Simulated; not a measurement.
# KBr: what the fields show

Input

```
crystal:
  lattice:
    - [4.5689511518, 0.0, 0.0]
    - [0.0, 4.5689511518, 0.0]
    - [0.0, 0.0, 26.3069184]
  atoms:
    - { symbol: K, position: [0.5, 0.5, 0.3040775774] }
    - { symbol: Br, position: [0.0, 0.0, 0.304127449] }
  periodic: [true, true, false]
basis:
  ecutwfc: 420
kpoints:
  mp_grid: { grid: [6, 6, 1] }
  band_path:
    path: [[0.0, 0.0, 0.0], [0.0, 0.5, 0.0], [0.5, 0.5, 0.0], [0.0, 0.0, 0.0]]
    npoints: 14
hamiltonian:
  xc: pbe
scf:
  occupations: { method: gaussian, width: 0.02 }
  n_extra_bands: 6
output:
  forces: true
  stress: true
  eigenvalues: true
  populations: true
  dos: { projected: true, de: 0.02, nscf_kmesh: { grid: [9, 9, 1] } }
  bader: true
  write_density: true
  write_potential: true
  elf: true
  volumetric_format: npy
```

Launched as:

```sh
dft run input.yaml --threads 1 --pin off --max-ram 2048MiB --backend cpu --events-out ev --progress --plain --runs-dir out
```

A structure generated by program, which may or may not match a known phase.

Computed with DFT PBE, scalar-relativistic, plane waves, PAW.

The density is the valence pseudo-density of a PAW calculation; it isn't the true density close to the nuclei.

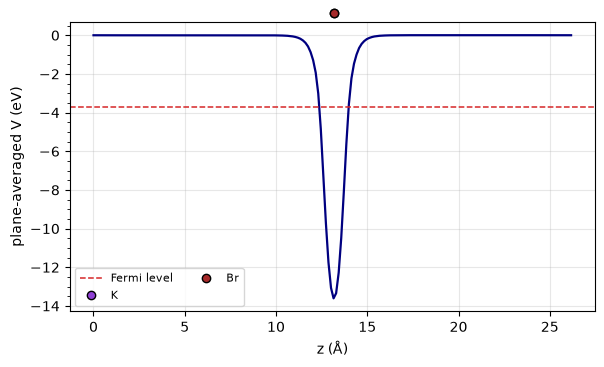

Figure 1. Plane average of the electrostatic potential energy of an electron across the slab. Circles mark the heights of the atoms.

Question: How far above the Fermi level of the calculation is the vacuum level?

Answer: 3.7 eV. The slab has a gap, so where the Fermi level lies in it, or at its edge, is a convention, and this isn't a work function in the metallic sense.

Question: What are the slab's thickness and the vacuum gap?

Answer: The outermost nuclei are 0.0 Å apart, in 1 atomic plane; the rest of the cell's height, 26.3 Å, is vacuum.

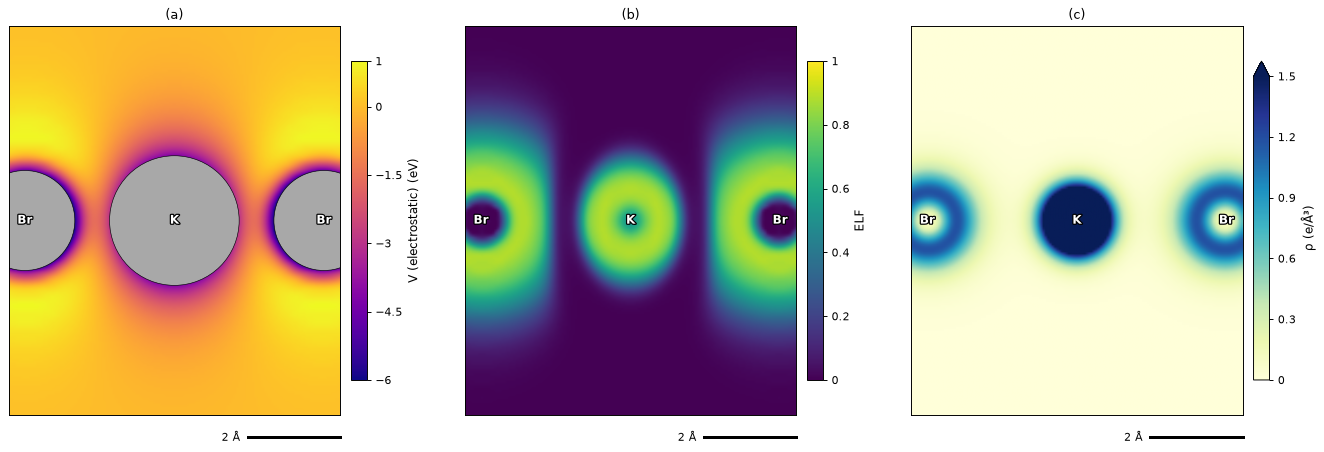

Figure 2. (a) electrostatic potential (local pseudopotential plus Hartree) felt by an electron; (b) ELF; (c) valence electron density on the (110) plane of the calculation cell, a cut from vacuum to vacuum. Grey discs cover the atomic cores in the potential map.

Question: What does the map show?

Answer:
- Atoms in the plane: K and Br.
- K–Br (3.23 Å): ρ at the midpoint is about 0.1 e/Å³, with its minimum of 0.09 e/Å³ about 1.5 Å from K; the ELF is about 0.15 at the midpoint: a largely ionic contact.
- The density dies away to nearly zero in the vacuum.
- The features right at K lie inside the PAW spheres, where the map follows smoothed inner orbitals and isn't to be read closely.

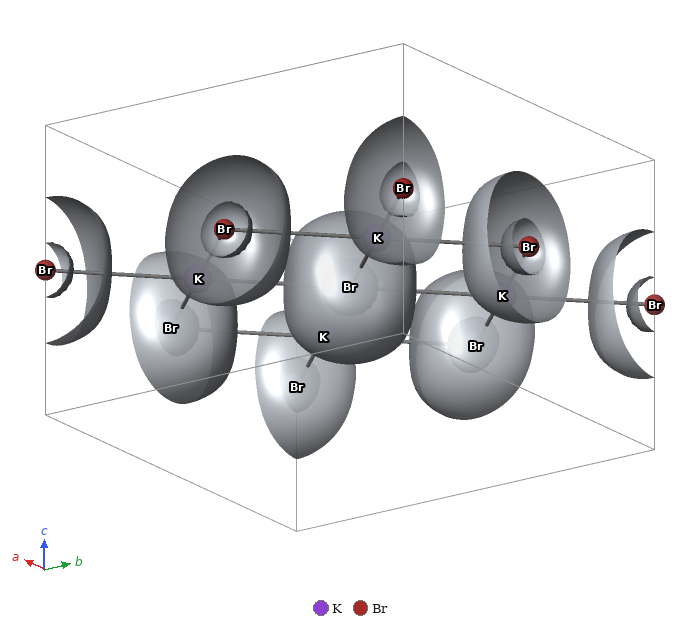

Figure 3. Isosurface of the electron localisation function at 0.65 (grey), seen at an oblique angle. Only the valence region is drawn (cores and ρ < 0.01 e/Å³ removed). Sticks mark near contacts.

Question: Where are the electrons localised?

Answer: The ELF exceeds this value in one region wrapped around Br (its valence shell), counted in one cell of 2 atoms. Counts are for one cell; the picture repeats the cell along the surface.

Question: What Bader charges does the calculation give?

Answer: Electrons move from K towards Br. Bader charges: K +0.85 and Br −0.85 e.

Time and hardware: the PBE single point behind this (2 atoms in its input) took 41 s of wall time on one thread of Intel Xeon at 2.6 GHz (Ice Lake), with a peak memory of 0.62 GiB. The host was shared, and the program was a development build.
